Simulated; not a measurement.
# AlBO₃: what the fields show

Input

```
crystal:
  lattice:
    - [5.6931544783, -1.3291521086, 0.1749067434]
    - [5.6931544783, 1.3291521086, 0.1749067434]
    - [-1.1228924194, 0.0, 4.9259301196]
  atoms:
    - { symbol: Al, position: [0.3510068915, 0.3510068915, 0.6916972262] }
    - { symbol: Al, position: [0.6489931085, 0.6489931085, 0.3083027738] }
    - { symbol: B, position: [0.9090248064, 0.9090248064, 0.2052915739] }
    - { symbol: B, position: [0.0909751936, 0.0909751936, 0.7947084261] }
    - { symbol: O, position: [0.5197017148, 0.5197017148, 0.7503552697] }
    - { symbol: O, position: [0.4802982852, 0.4802982852, 0.2496447303] }
    - { symbol: O, position: [0.8312272198, 0.8312272198, 0.4167464085] }
    - { symbol: O, position: [0.1687727802, 0.1687727802, 0.5832535915] }
    - { symbol: O, position: [0.1530588177, 0.1530588177, 0.0692487943] }
    - { symbol: O, position: [0.8469411823, 0.8469411823, 0.9307512057] }
kpoints:
  mp_grid: { grid: [10, 10, 6] }
  band_path:
    path:
      - [0.0, 0.0, 0.0]
      - [-0.2641358649, 0.2641358649, 0.0]
      - [-0.7358641351, -0.2641358649, 0.0]
      - [-0.5, -0.5, 0.0]
      - [-0.5, -0.5, 0.5]
      - [-0.7419904062, -0.2580095938, 0.5]
      - [-0.2580095938, 0.2580095938, 0.5]
      - [0.0, 0.0, 0.5]
      - [-0.5, 0.0, 0.5]
      - [-0.104167, 0.104167, 0.0]
    npoints: 1
hamiltonian:
  xc: r2scan
scf:
  occupations: { method: fixed }
  n_extra_bands: 6
output:
  forces: true
  stress: true
  eigenvalues: true
  write_density: true
  write_potential: true
  elf: true
  volumetric_format: npy
```

Run with:

```sh
dft run input.yaml --threads 4 --pin off --max-ram 6451MiB --backend cpu --events-out ev --progress --plain --runs-dir out
```

Below, planes, directions and counts refer to the conventional cell (a = 11.39 Å, b = 2.66 Å, c = 5.05 Å, α = 90.00°, β = 101.08°, γ = 90.00°).

Space group C2/m; a cell that goes back to a database of computed crystals (as listed there, or changed since), not necessarily the ambient phase; started from the beta-gallia host prototype, which need not be the ambient phase.

Theory: DFT, r2SCAN, plane waves, PAW.

Core electrons are frozen (PAW), and the valence fields are smoothed inside the atomic spheres.

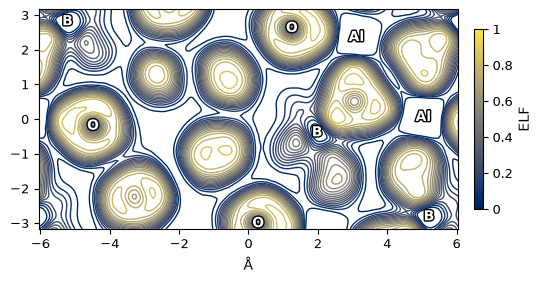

Figure 1. ELF on the (011) plane of the conventional cell.

Question: Describe what can be read from this map.

Answer: The section cuts through Al, B and O sites.
Atoms just off the plane (Al, 0.9 Å away and O, 0.3 Å away) can leave unmarked features too.
Al–O (1.89 Å): the ELF peaks at about 0.90 in the valence shell of O, 0.7 Å from its nucleus, and is about 0.85 at the midpoint.

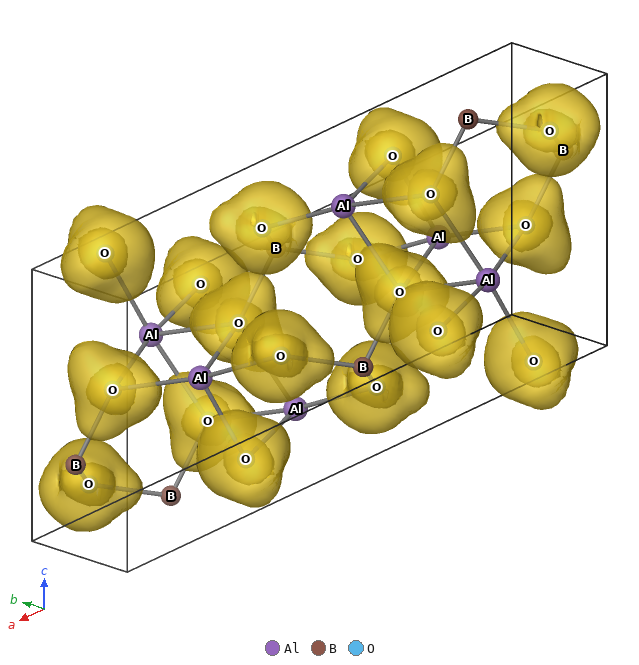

Figure 2. Isosurface of the electron localisation function at 0.75 (yellow), seen at an oblique angle. Core shells and regions of very low density are left out. Sticks mark near contacts.

Question: Describe the localisation domains.

Answer: At this value the surface marks out twelve regions on O in which the atom's valence shell and bonds are merged, counted in one cell of 20 atoms. Any copies at cell faces, edges or corners count once. Along the contacts the grid gives the following. B–O (1.43 Å): the ELF peaks at about 0.90 between the atoms: a shared but strongly polarised pair. Al–O (1.80 Å): the ELF peaks at about 0.85 in the valence shell of O, 0.7 Å from its nucleus, and is about 0.85 at the midpoint.

Question: Does the calculation make it a metal, or give it a gap?

Answer: It is gapped, with a Kohn–Sham gap of 7.2 eV at the computed k-points, an upper bound to the gap of this method.

The r2SCAN single point behind this (10 atoms in its input) took 20 s of wall time on 4 threads of Arm Neoverse V1, with a peak memory of 0.77 GiB. The machine was shared, so the time is rough. The program was a development build.
